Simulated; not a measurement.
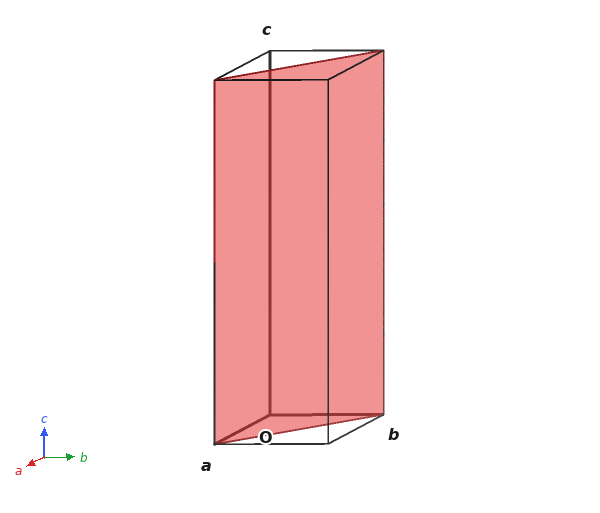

For Pt, the end point of a relaxation with DFT PBEsol, scalar-relativistic, plane waves, PAW; the starting structure was generated, so it need not be a known form of this composition: every member of one family of equally spaced planes, hx + ky + lz = a whole number, that cuts the unit cell is shaded (one member passes through the origin O, touching the cell only at an edge or corner). Geometry calculated from the standardised cell; symmetry tolerance 0.002 Å.

a = 2.750 Å, b = 2.750 Å, c = 9.209 Å, α = 90.00°, β = 90.00°, γ = 120.00°.

> Which (hkl) family is drawn?

(1 1 0), in four indices (1 1 −2 0); the opposite sign names the same planes. The member next to the origin meets the axes a at 1, b at 1, c never.

> What is the spacing?

d = 1.375 Å.

> The space group is No. 194, P6_3/mmc. How many reflections hkl are equivalent to this one (itself included), and does it occur?

6 reflections are equivalent in the Laue class 6/mmm. The space group allows the reflection.

The PBEsol cell relaxation behind this (4 atoms in its input) needed 51 s of wall time on one thread (processor not recorded). The program was a development build.
